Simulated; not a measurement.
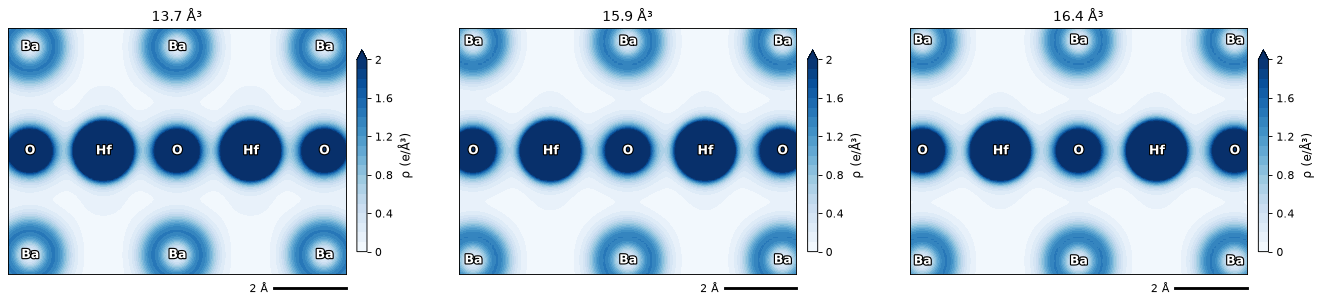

BaHfO3. The valence electron density of cells scaled evenly to different volumes (given per atom above each panel), on the (011) plane of each (indices in the axes of the cell below), at one length scale and on one colour scale.

Started from the cubic perovskite prototype, which need not be the ambient phase.

Level of theory: DFT, r2SCAN, plane waves, PAW.

In a PAW calculation such maps are meaningful between the atoms, not at the nuclei.

The largest cell:

```xyz
5
Lattice="4.3441 0.0000 0.0000 0.0000 4.3441 0.0000 0.0000 0.0000 4.3441" Properties=species:S:1:pos:R:3 pbc="T T T"
Ba    0.0000    0.0000    0.0000
Hf    2.1721    2.1721    2.1721
O     2.1721    2.1721    0.0000
O     2.1721    0.0000    2.1721
O     0.0000    2.1721    2.1721
```

| volume (Å³/atom) | Hf–O contact in the plane (Å) | ρ at its midpoint (e/Å³) | pressure (GPa) | gap on the mesh (eV) | 
| --- | --- | --- | --- | --- |
| 13.72 | 2.047 | 0.835 | 11.8 | 4.33 | 
| 14.14 | 2.068 | ? | ? | ? | 
| 15.93 | 2.151 | 0.631 | −12.5 | 3.97 | 
| 16.40 | 2.172 | 0.597 | −15.6 | 3.90 | 

What values belong in the row with question marks?

Over the known rows ln ρ falls by 2.69 per Å of Hf–O distance (a least-squares line), which gives 0.789 e/Å³ at 2.068 Å; the calculation gives 0.788 e/Å³. For the pressure, a straight line in volume between the neighbouring rows gives 7.2 GPa; the calculation gives 5.5, lower because pressure rises ever faster on compression. For the gap on the mesh, a straight line in volume between the neighbouring rows gives 4.26 eV; the calculation gives 4.26.

Time and hardware: 4 timed runs behind this (r2SCAN single point; inputs of 5 atoms) needed 3.2 to 3.6 s of wall time each, on 2 threads of AMD EPYC 7R13 (Zen 3). Launch command: `dft run input.yaml --threads 2 --pin off --max-ram 29491MiB --backend cpu --events-out ev --progress --plain --runs-dir out`. The hosts were shared with other jobs. The program was a development build.
